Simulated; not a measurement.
# Hf3ZrTe8: band-structure calculation (part 1 of 2)

- system: Hf3ZrTe8 (P2/m, 12 atoms in the cell)
- method: DFT PBE, scalar-relativistic, plane waves, PAW, no spin polarisation

The structure was made by a generator, so it may or may not be a known phase. Figures and captions count atoms from 1; the log counts them from 0 in places.

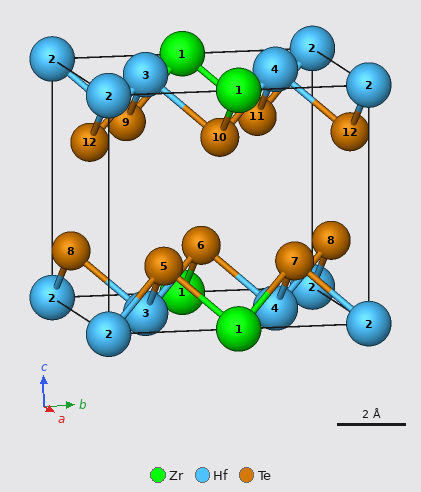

Fig. 1: The input geometry (ball-and-stick view of the cell of the calculation, seen slightly off an axis; atoms are numbered from 1 in the order of the input). Near neighbours in the crystal (not all of them lie inside the picture): Zr has 6 Te at 2.92 Å; Hf has 6 Te at 2.90 Å; Te has 2 Hf at 2.90 Å and 1 Zr at 2.92 Å; Te has 3 Hf at 2.90 Å.

Input file
```yaml
crystal:
  lattice:
    - [6.8905005, 0.0, 0.0]
    - [0.0, 7.9532401, 0.0]
    - [-0.00146, 0.0, 7.170866]
  atoms:
    - { symbol: Zr, position: [0.0, 0.5, 0.0] }
    - { symbol: Hf, position: [0.0, 0.0, 0.0] }
    - { symbol: Hf, position: [0.5, 0.250432, 0.0] }
    - { symbol: Hf, position: [0.5, 0.749568, 0.0] }
    - { symbol: Te, position: [0.832207, 0.248482, 0.248224] }
    - { symbol: Te, position: [0.335457, 0.5, 0.248431] }
    - { symbol: Te, position: [0.832207, 0.751518, 0.248224] }
    - { symbol: Te, position: [0.333078, 0.0, 0.2469] }
    - { symbol: Te, position: [0.167793, 0.248482, 0.751776] }
    - { symbol: Te, position: [0.664543, 0.5, 0.751569] }
    - { symbol: Te, position: [0.167793, 0.751518, 0.751776] }
    - { symbol: Te, position: [0.666922, 0.0, 0.7531] }
basis:
  ecutwfc: 420
kpoints:
  mp_grid: { grid: [6, 6, 6] }
  band_path:
    path:
      - [0.0, 0.0, 0.0]
      - [0.0, 0.5, 0.0]
      - [0.0, 0.5, 0.5]
      - [0.0, 0.0, 0.5]
      - [0.0, 0.0, 0.0]
      - [-0.5, 0.0, 0.5]
      - [-0.5, 0.5, 0.5]
      - [0.0, 0.5, 0.0]
      - [-0.5, 0.5, 0.0]
      - [-0.5, 0.0, 0.0]
      - [0.0, 0.0, 0.0]
    npoints: 10
hamiltonian:
  xc: pbe
scf:
  occupations: { method: gaussian, width: 0.1 }
  n_extra_bands: 30
output:
  forces: true
  stress: true
  eigenvalues: true
  populations: true
  dos: { projected: true, de: 0.02, nscf_kmesh: { grid: [8, 8, 8] } }
  bader: false
  write_density: true
  write_potential: true
  elf: true
  volumetric_format: npy
```

Machine: 4 threads of Arm Neoverse V2, 24 GiB of memory available, shared host.

Run as:
```bash
dft run input.yaml --threads 4 --pin off --max-ram 8192MiB --backend cpu --events-out ev --progress --plain --runs-dir out
```

What the program printed
```
scf.n_extra_bands = 30 over 109 filled bands (N_el = 218.0): the run solves 139 bands
Engine: dft, aarch64-unknown-linux-gnu
Pseudopotentials: kind: paw
Pseudopotential: Zr, paw, valence charge 12, recommended cutoff 420 eV (normal), Zr.paw
Pseudopotential: Hf, paw, valence charge 26, recommended cutoff 420 eV (normal), Hf.paw
Pseudopotential: Te, paw, valence charge 16, recommended cutoff 420 eV (normal), Te.paw
Functional definition: PBE
  parameter kappa = 0.804
  parameter beta = 0.06672455060314922
  exchange = pbe_x(kappa = kappa, mu = beta*pi^2/3)
  correlation = pbe_c(beta = beta)
Crystal: 12 atoms, lattice volume = 392.976 Å³
Basis set: ecut = 420 eV, 7687 PW (Γ), exchange–correlation on 96×108×96 points (8 copies of the dense FFT grid, shifted against one another)
Bands: 139, of which v1, the nominal top of the filled ones, is band 109 counted from 1 (108 counted from 0)
Symmetry: 4 space group operations
Space group: P2/m (ITA 10), of the structure as read, at distance tolerance 7.3e-5 Å
k-points: 80 of 216
Non-local potential: Zr, projectors of the file, l = 0: 3, l = 1: 2, l = 2: 2, l = 3: 2
Non-local potential: Hf, projectors of the file, l = 0: 3, l = 1: 2, l = 2: 2, l = 3: 3
Non-local potential: Te, projectors of the file, l = 0: 2, l = 1: 2, l = 2: 2, l = 3: 2
PAW form: soft (Blöchl's): semilocal exchange-correlation on the pseudo side does not see the compensation charge
PAW one-centre angular grid: Zr, 590 points (default); XC on 64 Gauss nodes
PAW one-centre angular grid: Hf, 590 points (default); XC on 64 Gauss nodes
PAW one-centre angular grid: Te, 590 points (default); XC on 64 Gauss nodes
Initial density: superposition of atomic densities (neutral atoms: chi_scale 0, normalization atom), corrected by the library's trained network
Initial wavefunctions: pseudopotential atomic-orbital guess
Functional: x = pbe(κ = 0.804, μ = 0.2195149727645171), c = pbe(β = 0.06672455060314922)
SCF iter   1: F=—  HF=-107197.702251 eV  |F-HF|=—  |Δ(HF+E_count)|=         —  Δρ=1.35e-3  dr2=6.58e-3  ethr=1.77e-3  ⟨swp⟩=6.0  Hψ=40068  notcnv=0  defer=194
preconditioner: auto → LDOS  [metal: Δε(μ)=0.014 eV  Ē_g=11.409 eV  σ=0.100 eV  W_gap=0.08  n_scr=90 (ndim 8)  ℏωp=19.3 eV  f_vac=0.106  D(μ)=3.24/eV (n_scr^D=14)  β→1.0]
SCF iter   2: F=—  HF=-107197.706249 eV  |F-HF|=—  |Δ(HF+E_count)|=   4.00e-3  Δρ=5.98e-4  dr2=6.11e-3  ethr=3.02e-6  ⟨swp⟩=2.9  Hψ=22603  notcnv=0  defer=377
SCF iter   3: F=—  HF=-107197.705430 eV  |F-HF|=—  |Δ(HF+E_count)|=   8.19e-4  Δρ=3.20e-4  dr2=1.77e-3  ethr=2.80e-6  ⟨swp⟩=2.0  Hψ=17720  notcnv=0  defer=377
SCF iter   4: F=—  HF=-107197.705196 eV  |F-HF|=—  |Δ(HF+E_count)|=   2.34e-4  Δρ=1.00e-4  dr2=1.46e-4  ethr=8.14e-7  ⟨swp⟩=2.0  Hψ=11222  notcnv=0  defer=377
SCF iter   5: F=—  HF=-107197.705169 eV  |F-HF|=—  |Δ(HF+E_count)|=   2.69e-5  Δρ=2.57e-5  dr2=1.19e-5  ethr=6.71e-8  ⟨swp⟩=2.9  Hψ=17835  notcnv=0  defer=377
SCF iter   6: F=—  HF=-107197.705339 eV  |F-HF|=—  |Δ(HF+E_count)|=   1.70e-4  Δρ=6.41e-6  dr2=4.09e-7  ethr=5.47e-9  ⟨swp⟩=2.0  Hψ=12996  notcnv=0  defer=377
SCF iter   7: F=-107197.705339 eV  HF=-107197.705340 eV  |F-HF|=1.67e-8  |Δ(HF+E_count)|=   4.08e-8  Δρ=2.31e-6  dr2=1.78e-8  ethr=4.59e-11  ⟨swp⟩=15.9  Hψ=82323  notcnv=0
SCF 1 converged in 7 iterations: F = -107197.705339 eV  dr2 = 1.78e-8
  greatest PAW one-centre occupation: 0.998 electrons in one spin orbital (limit 2), on the Hf atom at site 3 (counted from 0), in its partial waves of l = 0
```

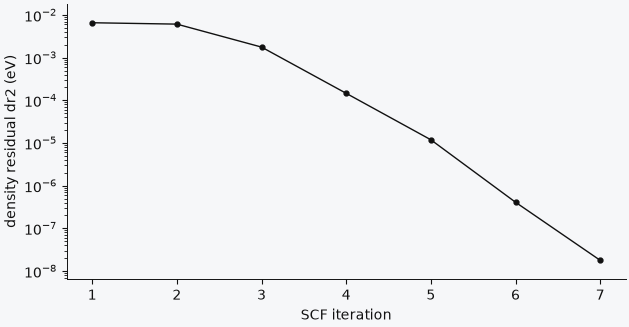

Fig. 2: Convergence of the self-consistent field: density residual dr2 against the SCF iteration. The residual falls at every step.

```
NSCF: frozen V_eff on 101 k-points
NSCF: frozen V_eff on 170 k-points
SCF converged after 7 iterations
Free energy (F): -107197.705339 eV
Harris-Foulkes:  -107197.705340 eV  (|F-HF|=1.67e-8)
Internal energy: -107197.689280 eV  (E = F + TS)
E sigma→0 (E₀):  -107197.697310 eV
Entropy (-TS):   -0.016060 eV (-1.338 meV/atom)
Fermi energy:    9.687482 eV
--- Per-component energies (eV) ---
  E_band       = -2842.593011
  E_kinetic    = 3034.101325
  E_local      = -36495.257790  (includes V_loc(G=0)·N_el)
  E_nonlocal   = -6134.576654
  E_hartree    = 18707.665114
  E_xc         = -2051.955535
  E_vxc        = -1817.212732  (∫ρ·V_xc dr)
  E_paw        = -61033.428792  (= ΣΔE_a)
  E_vpaw       = 1155.005517  (= ΣTr[D̂ρ^β])
  E_aug_tail   = -0.001509  (compensation charges beyond the density's cutoff)
  E_ewald      = -23224.235439
  E_smearing   = -0.016060  (= −TS)
  E_closure    = -0.000000  (closes the sum)
  Σ components = -107197.705339   (vs F -107197.705339, Δ=0.00e0)
--- Forces (eV/Å), atoms counted from 1 ---
  atom   1  Zr     0.00000000     0.00000000     0.00000000
  atom   2  Hf    -0.00000000     0.00000000     0.00000000
  atom   3  Hf     0.00000000     0.00074574    -0.00000000
  atom   4  Hf     0.00000000    -0.00074574     0.00000000
  atom   5  Te     0.00021861    -0.00004687     0.00085049
  atom   6  Te     0.00104790     0.00000000     0.00072339
  atom   7  Te     0.00021861     0.00004687     0.00085049
  atom   8  Te     0.00137267     0.00000000     0.00093246
  atom   9  Te    -0.00021861    -0.00004687    -0.00085049
  atom  10  Te    -0.00104790    -0.00000000    -0.00072339
  atom  11  Te    -0.00021861     0.00004687    -0.00085049
  atom  12  Te    -0.00137267    -0.00000000    -0.00093246
  max |Σ_I F_I| component: 1.08e-19 eV/Å
--- Stress (GPa, compression-positive) ---
        0.005697      -0.000000       0.001301
       -0.000000      -0.003777       0.000000
        0.001301       0.000000       0.006927
  P = ⅓ Tr σ = 0.0029 GPa (0.029 kbar)
--- Band table (eV; the first three rows and the last of 80) ---
  k-point 0: bands = ["-53.2450", "-53.2443", "-53.2340", "-40.0744", "-26.6682", "-26.6669", "-26.6665", "-26.6656", "-26.6644", "-26.6644", "-26.6640", "-26.6640", "-26.6631", "-26.6625", "-26.6617", "-26.6615", "-26.6612", "-26.6609", "-26.6604", "-26.6592", "-26.6489", "-26.6487", "-26.6486", "-26.6481", "-26.6477", "-26.6477", "-26.6470", "-26.6469", "-26.6464", "-26.6463", "-26.6461", "-26.6460", "-26.6460", "-26.6450", "-26.6439", "-26.6434", "-26.6383", "-26.6376", "-26.6354", "-26.6354", "-26.6345", "-26.6339", "-26.6327", "-26.6326", "-21.9042", "-21.9004", "-21.8740", "-21.8693", "-21.8544", "-21.8518", "-21.8416", "-21.8289", "-21.8199", "-18.0958", "-18.0952", "-18.0593", "-3.2371", "-3.2323", "-3.2280", "-3.2246", "-3.2238", "-3.2149", "-3.2140", "-3.2100", "-3.2074", "-3.2073", "-3.2055", "-3.2053", "-3.2047", "-3.2037", "-3.1991", "-3.1984", "-3.1960", "-3.1946", "-3.1931", "-3.1917", "-3.1911", "-2.2535", "-1.0879", "-0.9578", "-0.9452", "-0.9228", "-0.7746", "-0.7680", "-0.7620", "4.7701", "4.8844", "5.4504", "5.6874", "6.2057", "6.2304", "6.2707", "6.7506", "6.7878", "6.9288", "6.9899", "7.0992", "7.3208", "7.3693", "7.4223", "7.5616", "7.6302", "7.6368", "7.9539", "8.0186", "8.5512", "9.3383", "9.7596", "10.0669", "10.0730", "10.4133", "10.5298", "10.5363", "10.9579", "11.1039", "11.5258", "11.6992", "11.9178", "12.0077", "12.1087", "12.1816", "12.5704", "12.8309", "13.0311", "13.4535", "13.5609", "13.8331", "13.8724", "14.0542", "14.1155", "14.1672", "14.2053", "14.3628", "14.3838", "15.4896", "16.4719", "16.4955", "16.5934", "16.8913"]
  k-point 1: bands = ["-53.2450", "-53.2443", "-53.2340", "-40.0744", "-26.6682", "-26.6669", "-26.6665", "-26.6657", "-26.6644", "-26.6644", "-26.6640", "-26.6639", "-26.6630", "-26.6625", "-26.6617", "-26.6616", "-26.6612", "-26.6609", "-26.6603", "-26.6593", "-26.6489", "-26.6488", "-26.6487", "-26.6481", "-26.6478", "-26.6476", "-26.6470", "-26.6469", "-26.6464", "-26.6462", "-26.6461", "-26.6460", "-26.6460", "-26.6450", "-26.6439", "-26.6434", "-26.6382", "-26.6376", "-26.6354", "-26.6353", "-26.6344", "-26.6339", "-26.6327", "-26.6326", "-21.9042", "-21.9004", "-21.8740", "-21.8693", "-21.8544", "-21.8518", "-21.8416", "-21.8289", "-21.8199", "-18.0958", "-18.0952", "-18.0593", "-3.2372", "-3.2323", "-3.2280", "-3.2246", "-3.2238", "-3.2149", "-3.2141", "-3.2100", "-3.2074", "-3.2074", "-3.2054", "-3.2053", "-3.2047", "-3.2037", "-3.1991", "-3.1984", "-3.1960", "-3.1946", "-3.1931", "-3.1917", "-3.1911", "-2.2176", "-1.1508", "-0.9652", "-0.9334", "-0.9260", "-0.7836", "-0.7799", "-0.7384", "4.7901", "5.0204", "5.4388", "5.6750", "6.1028", "6.1284", "6.1367", "6.8334", "6.8685", "7.0220", "7.0694", "7.0792", "7.3289", "7.3762", "7.5299", "7.6376", "7.6441", "7.6798", "7.9467", "8.0038", "8.6065", "8.8097", "9.7307", "10.0370", "10.0430", "10.5252", "10.5284", "10.6353", "10.9559", "11.0557", "11.4382", "11.5624", "11.9272", "12.0008", "12.1176", "12.1908", "12.6404", "12.8522", "13.0385", "13.5107", "13.6205", "13.8621", "14.0211", "14.0328", "14.1863", "14.3092", "14.3868", "14.4535", "14.7020", "15.0709", "15.7966", "15.9005", "16.4179", "16.8519"]
```

Timing: the PBE single point behind this (12 atoms in its input) took 4.9 min on 4 threads of Arm Neoverse V2. The machine was shared, and the program was a development build.
